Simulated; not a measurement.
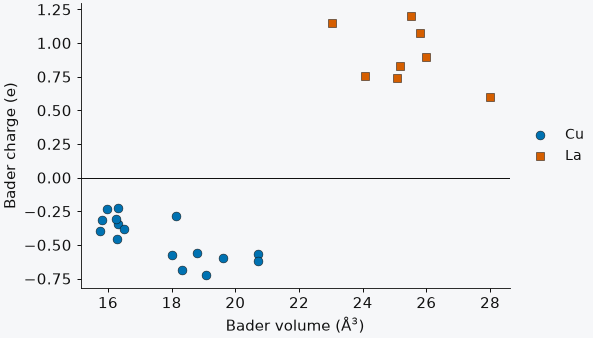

Bader charges of the atoms (positive: electrons lost), against the volumes of their basins.

Input of the run:

```
crystal:
  lattice:
    - [7.8586966323, 0.0, 0.0]
    - [0.0, 7.8586966323, 0.0]
    - [0.0, 0.0, 7.8586966323]
  atoms:
    - { symbol: Cu, position: [0.9182890411, 0.839546727, 0.2134540689] }
    - { symbol: Cu, position: [0.174041271, 0.57704319, 0.571853115] }
    - { symbol: Cu, position: [-0.0578129737, 0.576486197, 0.372267908] }
    - { symbol: Cu, position: [0.7664274167, -0.0212540965, 0.453414692] }
    - { symbol: Cu, position: [0.4636194404, 0.686044348, 0.0894064854] }
    - { symbol: Cu, position: [0.7162309612, 0.8453057891, -0.0136429192] }
    - { symbol: Cu, position: [0.4616186436, 1.0012017775, 0.3648203193] }
    - { symbol: Cu, position: [-0.0159724654, 0.350835669, 0.6285771865] }
    - { symbol: Cu, position: [0.6843448118, 0.1111561572, 0.151250588] }
    - { symbol: Cu, position: [0.2535109103, 0.764133611, 0.307073734] }
    - { symbol: Cu, position: [0.7148290205, 0.4891752719, 0.573997221] }
    - { symbol: Cu, position: [0.8384694359, 0.758423291, 0.6763785081] }
    - { symbol: Cu, position: [0.3633452763, 0.995462322, 0.0674914753] }
    - { symbol: Cu, position: [0.6490923868, 0.7101699891, 0.3387436722] }
    - { symbol: Cu, position: [0.2713139505, 0.126871332, 0.585770486] }
    - { symbol: Cu, position: [0.0696486296, 0.8884303174, 0.5180643337] }
    - { symbol: La, position: [0.349676567, 0.3737385691, 0.8965059698] }
    - { symbol: La, position: [0.0222849569, 0.084610189, 0.8644556898] }
    - { symbol: La, position: [0.459409916, 0.7992779516, 0.6962426656] }
    - { symbol: La, position: [0.7797150965, 0.4808247678, 0.9732900637] }
    - { symbol: La, position: [0.0403585521, 0.1836247561, 0.2776226809] }
    - { symbol: La, position: [0.4278327986, 0.3938860577, 0.3744132943] }
    - { symbol: La, position: [0.1179334169, 0.6665780161, 0.945387346] }
    - { symbol: La, position: [0.6364102849, 0.141003384, 0.7496579269] }
basis:
  ecutwfc: 420
kpoints:
  mp_grid: { grid: [2, 2, 2] }
hamiltonian:
  xc: pbe
scf:
  occupations: { method: gaussian, width: 0.05 }
  n_extra_bands: 168
output:
  forces: true
  stress: true
  eigenvalues: true
  populations: true
  dos: { projected: true, de: 0.05 }
  bader: true
```

Launched with:
```bash
dft run input.yaml --threads 8 --pin off --max-ram 14336MiB --backend cpu --events-out ev --progress --plain --runs-dir out
```

**What are the charges by element?**

The Bader charges are La from +0.60 to +1.20 e and Cu from −0.72 to −0.23 e. Electrons move from La to Cu, 7.3 e a cell.

**Are all La atoms alike?**

The charges of the La atoms differ by up to 0.60 e, so they sit on unlike sites.

**Which atoms take the most room?**

La has the largest basins, 25.3 Å³ on average, and Cu the smallest, 17.7 Å³.

The atoms aren't at rest in this cell (largest force 0.9 eV/Å), so the relaxed material can differ.

The PBE single point behind this (24 atoms in its input) needed 53 s on 8 threads of Arm Neoverse V1, with a peak memory of 5.3 GiB. The host was shared, and the program was a development build.
